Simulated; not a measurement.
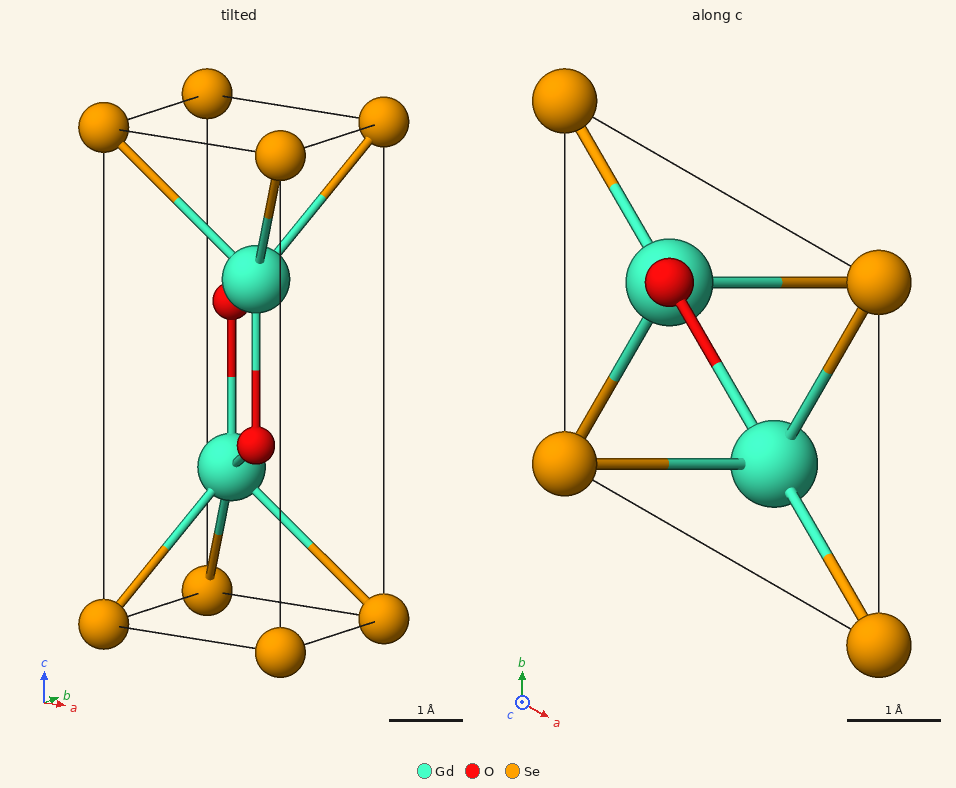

The image is a ball-and-stick drawing of a crystal, viewed slightly off an axis and along the c axis. The parallelepiped is the conventional unit cell.

Gd2SeO2, space group P-3m1 (No. 164), a = 3.91 Å, b = 3.91 Å, c = 6.91 Å, α = 90.00°, β = 90.00°, γ = 120.00°.

Level of theory and settings: DFT r2SCAN, scalar-relativistic, plane waves, PAW, a cutoff energy of 500 eV, Brillouin-zone sampling on an 8×8×4 mesh, Gaussian smearing of 0.05 eV, collinear spins. The state is ferromagnetic, in a cell of 5 atoms.

Question: Predict the gap.

Answer: A semiconductor at this level, with a gap of 2.19 eV on the k-mesh (the true edges may lie between mesh points, so the gap can be somewhat smaller).

Starting structure: a structure type known for this compound. It was relaxed at fixed volume with the program, DFT r2SCAN, scalar-relativistic, plane waves, PAW.

Run time: the r2SCAN fixed-volume relaxation behind this (5 atoms in its input) needed 57 s of wall time on 4 threads of Arm Neoverse V1, with a peak memory of 0.86 GiB. The host was shared with other jobs. The program was a development build.
